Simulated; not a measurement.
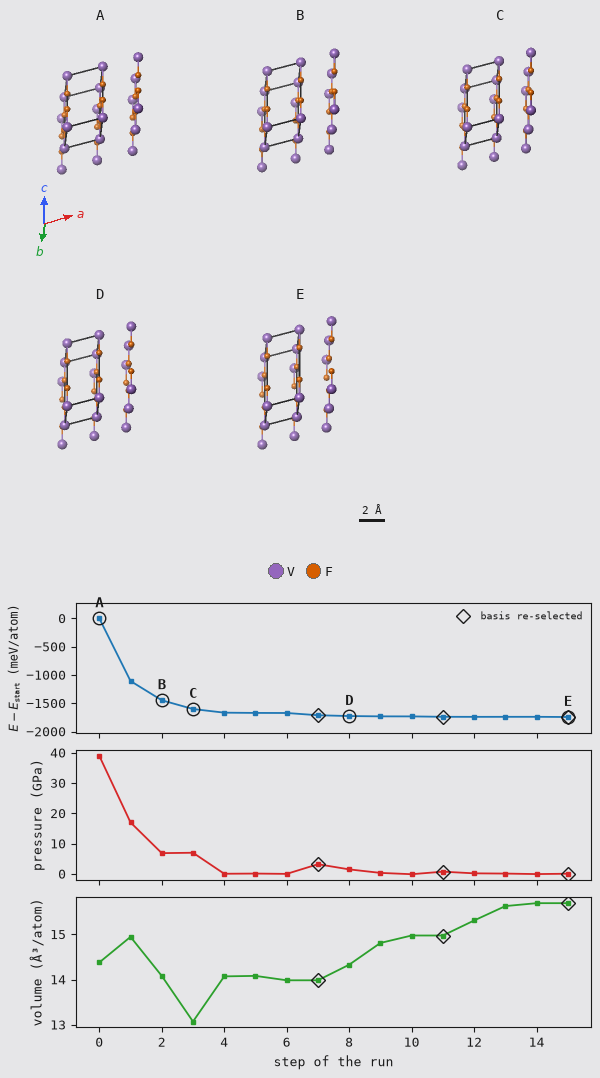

Frames of a relaxation of solid VF2 (a generated structure, set up in P6/mmm) (coarse preliminary run), marked on the history of the run. The picture is a ball-and-stick view of the cell of the calculation, repeated 2 × 2 × 1 with one cell outlined, seen from a free direction.

Theory: DFT PBE, scalar-relativistic, plane waves, PAW.

Input
```yaml
crystal:
  lattice:
    - [3.18416831, 0.0, 0.0]
    - [-1.59208416, 2.75757065, 0.0]
    - [0.0, 0.0, 4.91227915]
  atoms:
    - { symbol: V, position: [0.0, 0.0, 0.0], spin: 2.0 }
    - { symbol: F, position: [0.0, 0.0, 0.34920729] }
    - { symbol: F, position: [0.0, 0.0, 0.65079271] }
basis:
  ecutwfc: 420
kpoints:
  mp_grid: { grid: [6, 6, 4] }
hamiltonian:
  xc: pbe
scf:
  occupations: { method: gaussian, width: 0.1 }
  lower_state_search: "off"
output:
  forces: true
  stress: true
  eigenvalues: true
  populations: true
magnetization:
  spin_polarized: true
relax:
  adjacent_minimum: "off"
  f_tol: 0.04
  max_steps: 70
  cell: { stress_tol: 0.4 }
```

Launched with:
```bash
dft run input.yaml --threads 1 --pin off --max-ram 2560MiB --backend cpu --events-out ev --progress --plain --runs-dir out
```

**Describe the path.**

The energy falls by 1744 meV per atom in 12 accepted moves (15 points after the start). The largest force component goes from 17 to 0.015 eV/Å. Pressure: 38.98 GPa at the start and 0.06 GPa at the end. The SCF was repeated 3 times at an unchanged geometry on a basis and grid sized afresh for the cell, which shifted the energy by 39.7 meV per atom at most. The largest moves relative to the cell, 0.55 Å, are those of F2 and F3. F2 goes along −c. V stays in place. The volume changes by +9.1 %, with a = b 3.184 → 2.886 Å (−9.4 %), c 4.912 → 6.524 Å (+32.8 %). Some distances before and after: F2–F3 1.481 → 3.071 Å, V1–V1 3.184 → 2.886 Å, V1–F2 1.715 → 1.726 Å. The space group stays P6/mmm (No. 191). The program noted that the starting moments weren't kept. The run may lie on a higher electronic state than the lowest, so the end point isn't shown to be the ground-state structure. Energy changes below include the shifts from bases selected anew. From step 0 to 2: F atoms move most (0.15 Å), volume −2.1 %, energy −1448 meV per atom. From step 2 to 3: F atoms move most (0.06 Å), volume −7.2 %, energy −155 meV per atom. From step 3 to 8: F atoms move most (0.14 Å), volume +9.6 %, energy −124 meV per atom. From step 8 to 15: F atoms move most (0.14 Å), volume +9.5 %, energy −16.9 meV per atom.

Run time: the PBE cell relaxation behind this (3 atoms in its input) took 66 s on one thread of Arm Neoverse V1, with a peak memory of 0.37 GiB. The host was shared, so the time is rough. The program was a development build.
